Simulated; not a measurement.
Consider Ni.

```
CELL_PARAMETERS angstrom
0.00042 0.00042 2.39955
-3.02414 -3.02414 -0.00153
5.81387 -5.81387 0.00000
ATOMIC_POSITIONS crystal
Ni 0.00000 0.50000 0.00000
Ni 0.50000 0.50000 0.50000
Ni 0.00000 0.00000 0.50000
Ni 0.50000 0.00000 0.00000
Ni 0.25000 0.75000 0.25005
Ni 0.75000 0.75000 0.75005
Ni 0.25000 0.25000 0.75005
Ni 0.75000 0.25000 0.25005
```

Space group Fddd (the run itself found C2/c); set up as Ni, beta-Sn type; a generated structure, not necessarily the stable one; changed on purpose from its base cell (volume × 1.04); computed pressure about −9 GPa in this cell; computed without spin polarisation.

The calculation used DFT, LDA (PW92), plane waves (420 eV) with PAW, scalar-relativistic.

Q: Predict the valence pseudo-density and electron localisation function between the atoms.

A: Ni–Ni (2.40 Å): ρ is about 0.36 e/Å³ halfway; the ELF is about 0.25 at the midpoint: no shared electron pair shows on this line.

Q: Does the calculation make it a metal, or give it a gap?

A: It is gapless in this calculation (a metal or semimetal).

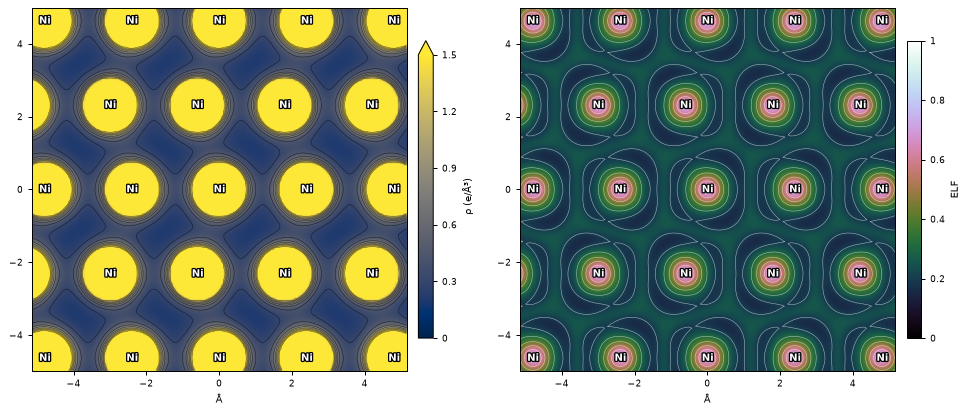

Computed valence pseudo-density and electron localisation function on the (011) plane of the conventional cell, in this order. 

Core electrons are frozen (PAW), and the valence fields are smoothed inside the atomic spheres.

Cost: the run behind this (2 atoms in its input) took 26 s of wall time on 2 threads (processor not recorded). The program was a development build.
